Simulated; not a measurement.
Input of the run:

```
crystal:
  lattice:
    - [3.2822303152, 0.0, 0.0]
    - [0.0, 4.6417746266, 0.0]
    - [0.0, 0.0, 24.2835492531]
  atoms:
    - { symbol: Zr, position: [0.0, 0.5, 0.3069818639] }
    - { symbol: Os, position: [0.5, 0.0, 0.3160576745] }
    - { symbol: Zr, position: [0.0, 0.0, 0.4037671654] }
    - { symbol: Os, position: [0.5, 0.5, 0.4044691163] }
    - { symbol: Zr, position: [0.0, 0.5, 0.5000000005] }
    - { symbol: Os, position: [0.5, 0.0, 0.5000000031] }
    - { symbol: Zr, position: [0.0, 0.0, 0.5962328333] }
    - { symbol: Os, position: [0.5, 0.5, 0.5955308835] }
    - { symbol: Zr, position: [0.0, 0.5, 0.6930181353] }
    - { symbol: Os, position: [0.5, 0.0, 0.6839423242] }
basis:
  ecutwfc: 420
kpoints:
  mp_grid: { grid: [11, 8, 1] }
  band_path:
    path: [[0.5, 0, 0], [0, 0, 0], [0, 0.5, 0], [0.5, 0.5, 0], [0, 0, 0]]
    npoints: 12
hamiltonian:
  xc: pbe
scf:
  occupations: { method: gaussian, width: 0.1 }
  n_extra_bands: 52
output:
  forces: true
  eigenvalues: true
  populations: true
  fatbands: true
  write_density: true
  write_potential: true
  elf: true
  volumetric_format: npy
magnetization:
  noncollinear: true
  spin_orbit: true
efield:
  axis: 3
  dipole_correction: true
  ramp_width: 0.04
```

Run as:
```bash
dft run input.yaml --threads 4 --pin off --max-ram 10240MiB --backend cpu --events-out ev --progress --plain --runs-dir out
```

What does the potential across the slab give for the work function?

The work function is 4.31 eV, the same on both faces. The two vacuum levels agree, so the slab has no net dipole along its normal. The outermost atoms are 9.4 Å apart, which leaves 14.9 Å of vacuum in a cell 24.3 Å high.

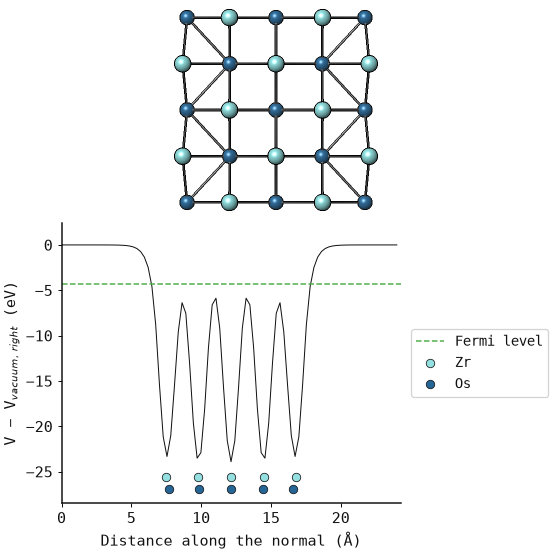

Plane-averaged electrostatic potential energy of an electron across the slab; circles at the bottom mark the heights of the atoms. The structure is drawn too.

The PBE single point with spin-orbit coupling behind this (10 atoms in its input) took 11 min (wall time) on 4 threads of Intel Xeon Platinum 8259CL (Skylake/Cascade Lake), with a peak memory of 6.9 GiB. The host was shared, and the program was a development build.
